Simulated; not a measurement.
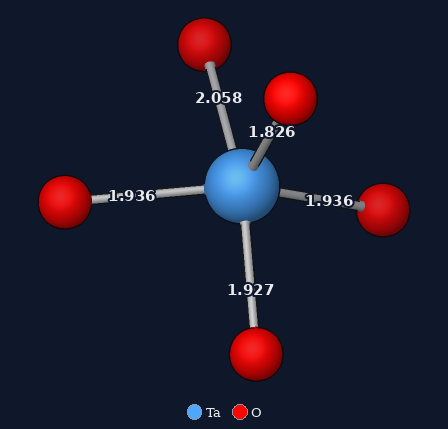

The surroundings of site Ta1 (at 0.500, 0.650, 0.992) in Ta₂O₅ (Amm2), with bond lengths in Å.

Origin of the cell: the input geometry of an electronic-structure calculation (not necessarily at equilibrium); the starting structure was generated, so it need not be a known form of this composition.

```yaml
crystal:
  lattice:
    - [3.66269, 0.00000, 0.00000]
    - [0.00000, 12.41182, 0.00000]
    - [0.00000, 0.00000, 5.75645]
  atoms:
    - { symbol: Ta, position: [0.50000, 0.65049, 0.99181] }
    - { symbol: Ta, position: [0.50000, 0.84951, 0.49181] }
    - { symbol: O, position: [0.00000, 0.63619, 0.09662] }
    - { symbol: O, position: [0.50000, 0.78171, 0.21023] }
    - { symbol: O, position: [0.50000, 0.00000, 0.40922] }
    - { symbol: O, position: [0.50000, 0.71829, 0.71023] }
    - { symbol: O, position: [0.00000, 0.86381, 0.59662] }
    - { symbol: Ta, position: [0.50000, 0.15049, 0.49181] }
    - { symbol: Ta, position: [0.50000, 0.34951, 0.99181] }
    - { symbol: O, position: [0.00000, 0.13619, 0.59662] }
    - { symbol: O, position: [0.50000, 0.28171, 0.71023] }
    - { symbol: O, position: [0.50000, 0.50000, 0.90922] }
    - { symbol: O, position: [0.50000, 0.21829, 0.21023] }
    - { symbol: O, position: [0.00000, 0.36381, 0.09662] }
```

Bond valence s = exp((R0 − d)/b), R0 fitted to published crystal structures with b = 0.37 Å; R0 in Å: Ta5+–O 1.909.

Calculate the bond-valence sum of Ta1 from the bonds drawn.

1 × 1.251 + 1 × 0.953 + 2 × 0.930 + 1 × 0.669 = 4.73 v.u., against a formal valence of 5: underbonded (bonds long for this ion) by 0.27.

And over the whole structure?

```csv
site,"x, y, z",formal valence,bond-valence sum,difference
Ta1,"0.500, 0.650, 0.992",+5,4.76,-0.24
O1,"0.000, 0.636, 0.097",−2,1.87,-0.13
O2,"0.500, 0.782, 0.210",−2,1.93,-0.07
O3,"0.500, 0.000, 0.409",−2,1.91,-0.09
```

These sums include all anions within 5 Å. The global instability index (root mean square of the differences over all atoms) is 0.15 v.u.: moderate strain, common in real structures. The cell was not relaxed for this table, and a volume that is off by a few per cent shifts all sums together.

Cost: the PBE single point behind this (7 atoms in its input) took 3.8 min of wall time on one thread of AMD EPYC 7R43 (Zen 3), with a peak memory of 0.8 GiB. Command: `dft run input.yaml --threads 1 --pin off --max-ram 2560MiB --backend cpu --events-out ev --progress --plain --runs-dir out`. The host was shared with other jobs. The program was a development build.
